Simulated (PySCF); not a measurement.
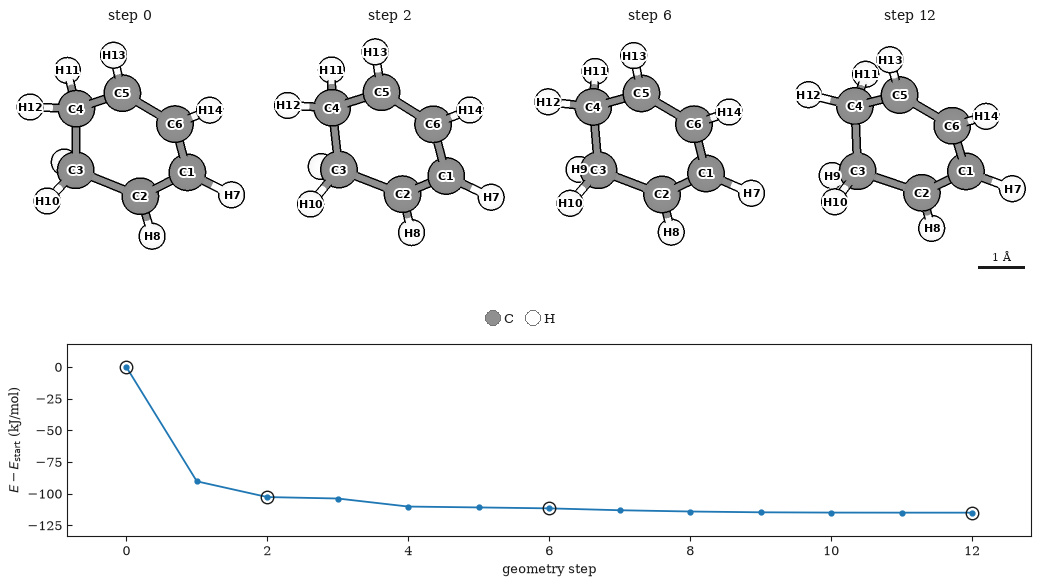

Frames of a relaxation of C$_{6}$H$_{8}$, marked on the history of the run. The picture is a ball-and-stick view, seen from a free direction.

The start comes from MMFF94s. Its atoms were then displaced at random by about 0.03 Å.

These are results of PySCF, PBE0-D3(BJ)/def2-SVP geometry optimisation, gas phase, not measurements. 

Describe the path.

Answer. The energy falls by 114.9 kJ/mol in 12 geometry steps. The atom that moves furthest after the best rigid fit is H9 (0.47 Å). Largest moves by element: H 0.47 Å, C 0.15 Å. Near-neighbour distances that change, for instance: C1–C6 1.350 → 1.463 Å, C1–C2 1.441 → 1.344 Å, C4–C5 1.418 → 1.503 Å, C3–H10 1.026 → 1.109 Å. Bond angles that change, for instance: C3–C4–C5 122.5° → 111.9°, H11–C4–H12 97.8° → 105.8°, H9–C3–H10 113.0° → 105.8°. Among other motions, torsion angles change about C3–C4 by about 30°. The run took 73 s on 1 thread of Arm Neoverse V1 (shared host). From step 0 to 2: H9 moves most (0.13 Å), energy −102.6 kJ/mol. From step 2 to 6: H atoms move most (0.11 Å), energy −8.92 kJ/mol. From step 6 to 12: H atoms move most (0.26 Å), energy −3.40 kJ/mol.
